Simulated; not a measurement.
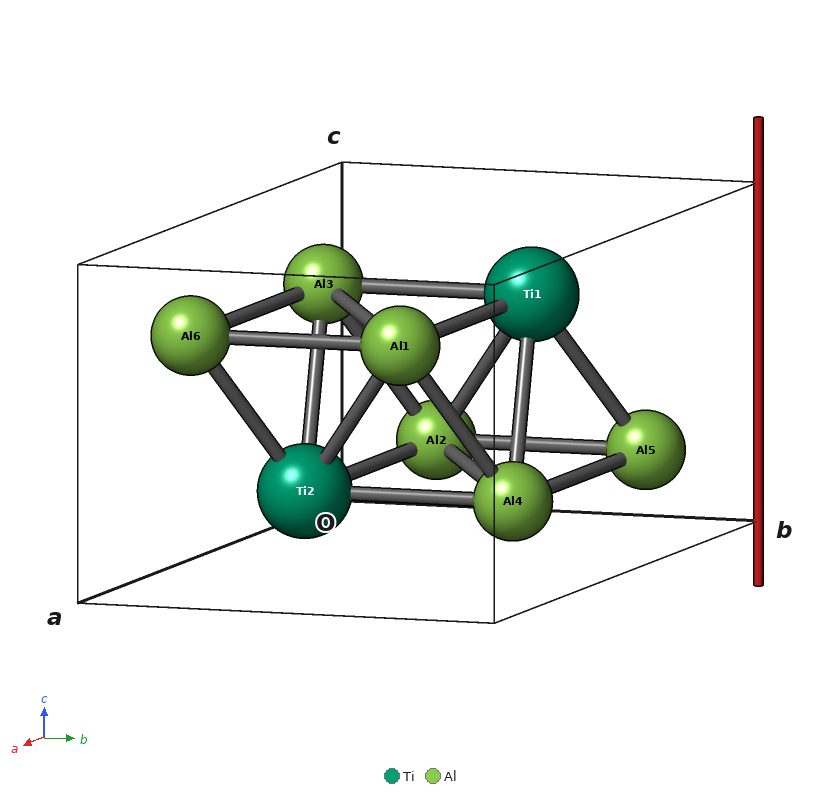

For TiAl3, coordinates from a relaxation with the program, DFT PBE, scalar-relativistic, plane waves, PAW; the starting structure was generated, so it need not be a known form of this composition: the coloured rod is the axis of a symmetry operation of the crystal. Symmetry computed with spglib at a tolerance of 0.002 Å; standard conventional cell.

a = 5.577 Å, b = 5.577 Å, c = 4.716 Å, α = 90.00°, β = 90.00°, γ = 120.00°.

```
atom       x       y       z
 Ti1  0.3333  0.6667  0.7500
 Ti2  0.6667  0.3333  0.2500
 Al1  0.8342  0.6685  0.7500
 Al2  0.1658  0.3315  0.2500
 Al3  0.3315  0.1658  0.7500
 Al4  0.6685  0.8342  0.2500
 Al5  0.1658  0.8342  0.2500
 Al6  0.8342  0.1658  0.7500
```

Take the operation x, y, z → y−1, −x+y, z+1/2.

What kind of operation is it, and where does it lie?

Answer. It is a 6₃ screw rotation with translation (0, 0, 1/2), about the line along [0 0 1] through (0, 1, 1/2).

Onto which atom does it carry each atom (up to whole multiples of a, b and c)?

Answer. Ti1 → Ti2, Ti2 → Ti1, Al1 → Al4, Al2 → Al3, Al3 → Al5, Al4 → Al6, Al5 → Al1, Al6 → Al2.

What is the crystal's space group?

Answer. P6_3/mmc, No. 194.

The PBE cell relaxation behind this (8 atoms in its input) took 22 s of wall time on one thread (processor not recorded). The program was a development build.
